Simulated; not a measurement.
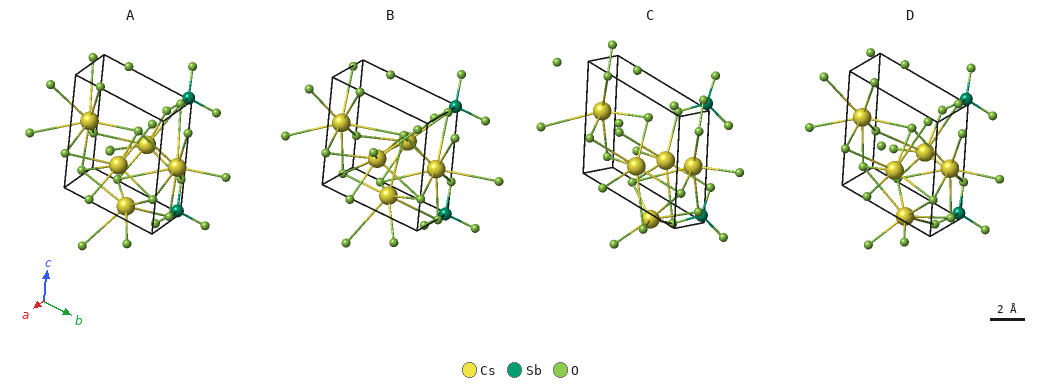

4 geometries from one relaxation of solid Cs$_{3}$SbO$_{4}$ (built on the Na3PSe4-217 type type), in shuffled order. A ball-and-stick model of the cell of the calculation, reduced to other axes, seen slightly off an axis. Lengths and directions refer to the drawn axes.

Case: shaken.

All numbers below come from DFT, PBEsol, plane waves, PAW. Set-up: plane-wave cutoff 420 eV; k-point mesh 4 × 4 × 4; occupations fermi dirac; smearing width 0.05 eV; no spin polarisation; cell and atoms relaxed; force threshold 0.01 eV/Å; at most 120 steps.

Question: Put them in the order of the run, from the start to the converged end.

Answer: B, A, D, C. They are steps 0, 5, 9, 26, at +500 meV per atom, +50.3 meV per atom, +24.3 meV per atom relative to the last. The atom that moves furthest relative to the cell is a Cs atom (1.67 Å along [−2 0 −3]). Largest moves by element: Cs 1.67 Å, O 1.33 Å, Sb 0.43 Å. The volume changes by +4.2 %, with a 6.304 → 6.483 Å (+2.8 %), b 6.330 → 6.483 Å (+2.4 %), c 6.455 → 6.632 Å (+2.7 %), α 108.5° → 116.9°, β 109.2° → 96.5°, γ 109.8° → 114.9°. Near-neighbour distances that change, for instance: Cs–O 3.736 → 6.589 Å, Cs–O 3.825 → 6.484 Å, Cs–O 3.029 → 4.769 Å, Cs–O 5.231 → 3.500 Å. New bonds form: Cs–O (5.23 → 3.50 Å). Bonds break: Cs–O (2.99 → 4.38 Å), Cs–O (3.03 → 4.77 Å), Cs–O (3.04 → 4.58 Å), Cs–O (3.11 → 4.38 Å). Among the angles between lasting bonds that change: O–Cs–O 129.9° → 77.1°, O–Cs–O 150.2° → 105.2°, Cs–O–Cs 123.3° → 83.7°. The space group (tolerance 0.01 Å) goes from P1 (No. 1) to C2 (No. 5). Over 21 accepted moves (26 points after the start) the energy falls by 500 meV per atom. Largest force component: 15 eV/Å at the start, 0.0057 eV/Å at the end. The pressure goes from 7.86 to 0.00 GPa. The line search rejected the trial steps at points 12, 21 of the run, counted from 0. At 3 points the geometry stayed and the basis and grid were re-selected for the new cell (energy shift of 8.8 meV per atom at most each time). Cost: 13 min on 4 threads of Intel(R) Xeon(R) Processor @ 2.50GHz (Skylake/Cascade Lake), on a shared host, peak memory 0.73 GiB.
